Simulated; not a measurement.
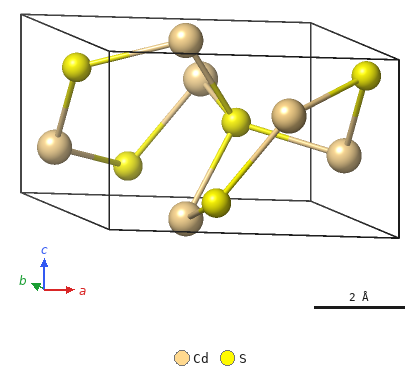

Lattice vibrations of solid CdS (a generated structure), space group P3₂21 (No. 154), at the zone centre. The picture is a ball-and-stick view of the cell of the calculation, seen slightly off an axis.

Theory: DFT PBE, scalar-relativistic, plane waves, PAW.

The input:
```yaml
crystal:
  lattice:
    - [6.6040175375, 2.89e-08, 0.0]
    - [-3.3020087938, 5.7192469401, 0.0]
    - [0.0, 0.0, 4.0018653515]
  atoms:
    - { symbol: Cd, position: [0.6201488294, 0.0, 0.6666666667] }
    - { symbol: Cd, position: [0.0, 0.6201488294, 0.3333333333] }
    - { symbol: Cd, position: [0.3798511706, 0.3798511706, 0.0] }
    - { symbol: S, position: [0.3693242637, 0.0, 0.1666666667] }
    - { symbol: S, position: [0.0, 0.3693242637, 0.8333333333] }
    - { symbol: S, position: [0.6306757363, 0.6306757363, 0.5] }
basis:
  ecutwfc: 420
kpoints:
  mp_grid: { grid: [6, 6, 8] }
hamiltonian:
  xc: pbe
scf:
  occupations: { method: fixed }
output:
  eigenvalues: true
phonons:
  method: dfpt
  dielectric: true
  rigid_motions: translations
  eigenvectors: true
  qmesh: [1, 1, 2]
  temperatures: { t_max: 1000, t_step: 100 }
  qpath:
    path:
      - [[0.0, 0.0, 0.0], [0.5, 0.0, 0.0], [0.33333333, 0.33333333, 0.0], [0.0, 0.0, 0.0], [0.0, 0.0, 0.5], [0.5, 0.0, 0.5], [0.33333333, 0.33333333, 0.5], [0.0, 0.0, 0.5]]
      - [[0.5, 0.0, 0.5], [0.5, 0.0, 0.0]]
      - [[0.33333333, 0.33333333, 0.5], [0.33333333, 0.33333333, 0.0]]
    npoints: 8
```

Run as
```bash
dft run input.yaml --threads 4 --pin off --max-ram 8192MiB --backend cpu --events-out ev --progress --plain --runs-dir out
```

Frequencies are those without the non-analytic (LO–TO) term.

Give the spectrum at this point.

The calculation's cell holds 6 atoms, so there are 15 optical modes, in 10 levels. The optical modes span 5E + 2A₁ + 3A₂. No level is unstable.

| level | symmetry | frequency (cm⁻¹) | activity |
| --- | --- | --- | --- |
| 1 | E | 47 | infrared- and Raman-active |
| 2 | A₁ | 64 | Raman-active |
| 3 | A₂ | 77 | infrared-active |
| 4 | E | 130 | infrared- and Raman-active |
| 5 | A₂ | 186 | infrared-active |
| 6 | E | 208 | infrared- and Raman-active |
| 7 | E | 215 | infrared- and Raman-active |
| 8 | A₁ | 238 | Raman-active |
| 9 | E | 264 | infrared- and Raman-active |
| 10 | A₂ | 312 | infrared-active |

The modes drawn as arrows (one member of each degenerate set), 6 of the levels:

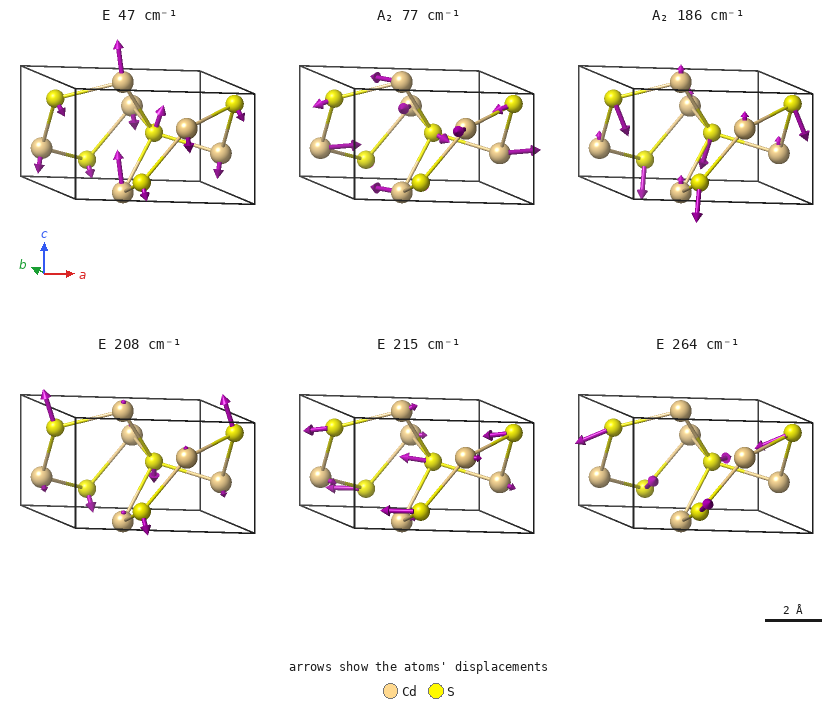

Run time: the PBE phonon run behind this took 15 min (wall time) on 4 threads of Arm Neoverse N1, with a peak memory of 3.8 GiB. The host was shared with other jobs. The program was a development build.
